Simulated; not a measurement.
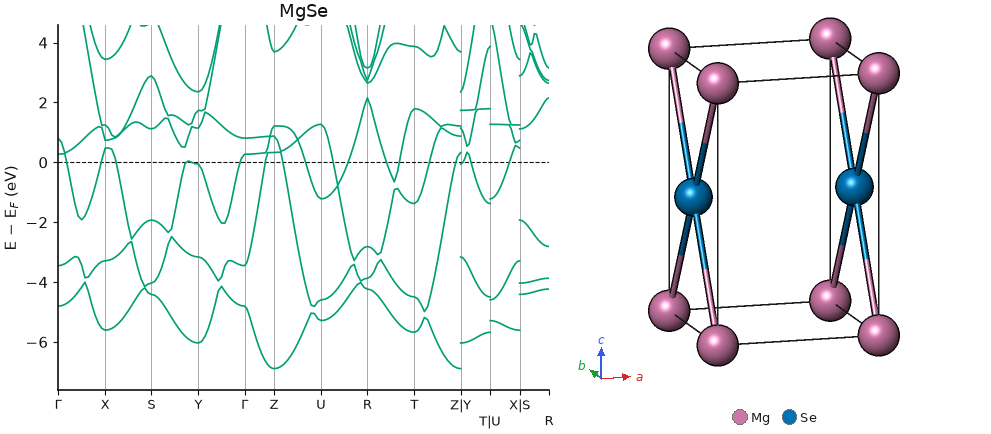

Band structure of MgSe, space group Pmmm (No. 47), 2 atoms in the cell (a = 3.05 Å, b = 3.11 Å, c = 4.88 Å, α = 90.00°, β = 90.00°, γ = 90.00°), beside the structure. Method: RPBE, built-in PAW, no spin polarisation, no spin-orbit coupling, 9×9×6 k mesh, 420 eV cutoff, Fermi-Dirac smearing of 0.05 eV. Energies are counted from the Fermi level.

A metal: bands cross the Fermi level along this path. At T the nearest levels lie 1.38 eV below and 1.79 eV above the Fermi level.

Spin-orbit coupling is left out, which matters for Se. The PAW data sets were made with another functional. The usual form of MgSe is rocksalt. Bands are joined in order of energy, so crossings between the computed points show as kinks or gaps. In reduced coordinates of the cell that was run, X is (0.5, 0, 0), S is (0.5, 0.5, 0), Y is (0, 0.5, 0), Z is (0, 0, 0.5), U is (0.5, 0, 0.5), R is (0.5, 0.5, 0.5) and T is (0, 0.5, 0.5).

The RPBE band structure behind this (2 atoms in its input) took 4 s of wall time on 2 threads of Arm Neoverse V2, with a peak memory of 0.35 GiB. The host was shared with other jobs. The program was a development build.
